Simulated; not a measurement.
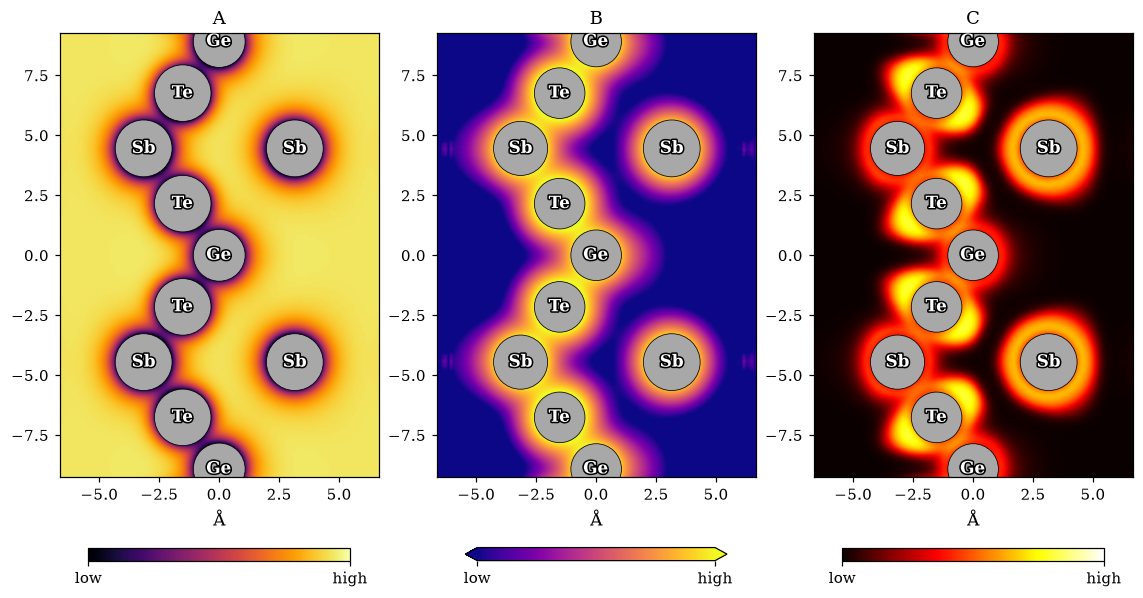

GeSb2Te4: 3 fields on the (101) plane of the conventional cell, with unlabelled colour scales. Grey discs cover the atomic cores.

Space group F-43m; a structure generated by program, which may or may not match a known phase.

The calculation used DFT PBE, scalar-relativistic, plane waves, PAW.

The panels show electron localisation function, electrostatic potential energy of an electron and valence pseudo-density in some order. Assign them.

Answer. Panel A: electrostatic potential energy of an electron (low next to the atoms, rising into the space between them). Panel B: valence pseudo-density. Panel C: electron localisation function. From the grid: Ge–Te (2.64 Å): the density is about 0.42 e/Å³ at the midpoint; the ELF reaches about 0.60 near the midpoint. Sb–Te (2.82 Å): ρ at the midpoint is about 0.37 e/Å³; the ELF reaches about 0.55 near the midpoint.

Run time: the PBE cell relaxation behind this (7 atoms in its input) needed 3.7 min of wall time on one thread of AMD EPYC 7R13 (Zen 3), with a peak memory of 0.94 GiB. The host was shared, so the time is rough. The program was a development build.
